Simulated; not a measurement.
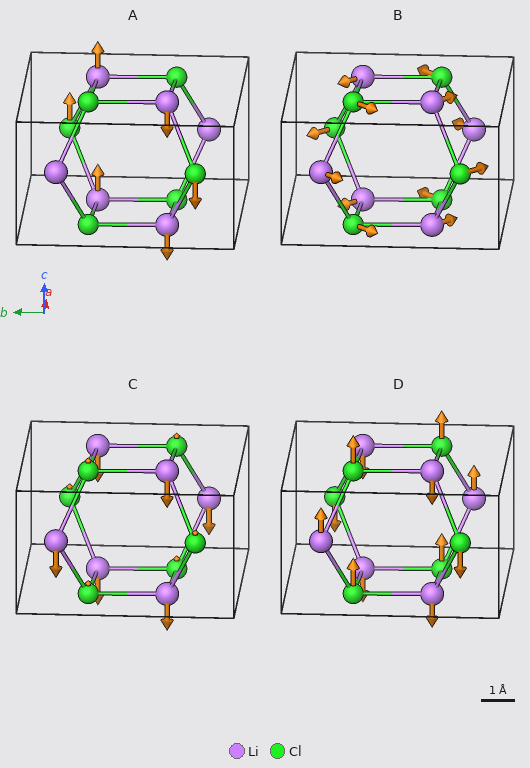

Four optical modes of a crystal of LiCl (a generated structure) at the zone centre, in no order (one member of each degenerate set). Displacements are drawn as orange arrows; their common scale and sign are arbitrary. The picture is a ball-and-stick view of the cell of the calculation, seen from a free direction.

Computed with an electronic-structure code, DFT PBE, scalar-relativistic, plane waves, PAW. Settings: plane-wave cutoff 420 eV; k-point mesh 4 × 4 × 6; occupations fixed; no spin polarisation.

Frequencies are those without the non-analytic (LO–TO) term.

**Rank the modes by frequency, softest first.**

B (38 cm⁻¹), A (67 cm⁻¹), D (111 cm⁻¹), C (333 cm⁻¹). B, B₁g: Atoms of one kind move against one another, with no net shift of any sublattice; it mainly bends the Cl–Li bonds; the kinetic energy is shared as Cl 88 %, Li 12 %. A, E_g: All motion is along c; atoms of one kind move against one another, with no net shift of any sublattice; it mainly bends the Cl–Li bonds; the kinetic energy is shared as Cl 85 %, Li 15 %. D, B₁u: All motion is along c; atoms of one kind move against one another, with no net shift of any sublattice; it mainly bends the Cl–Li bonds; the kinetic energy is shared as Cl 86 %, Li 14 %. C, A₂u: The Li sublattice moves against the Cl sublattice, along c; it stretches short Cl–Li bonds (2.37 Å); the kinetic energy is shared as Li 84 %, Cl 16 %.

Time and hardware: the PBE phonon run behind this took 5.3 min of wall time on one thread of Arm Neoverse V1, with a peak memory of 1.2 GiB. The command was `dft run input.yaml --threads 1 --pin off --max-ram 2560MiB --backend cpu --events-out ev --progress --plain --runs-dir out`. The host was shared, and the program was a development build.
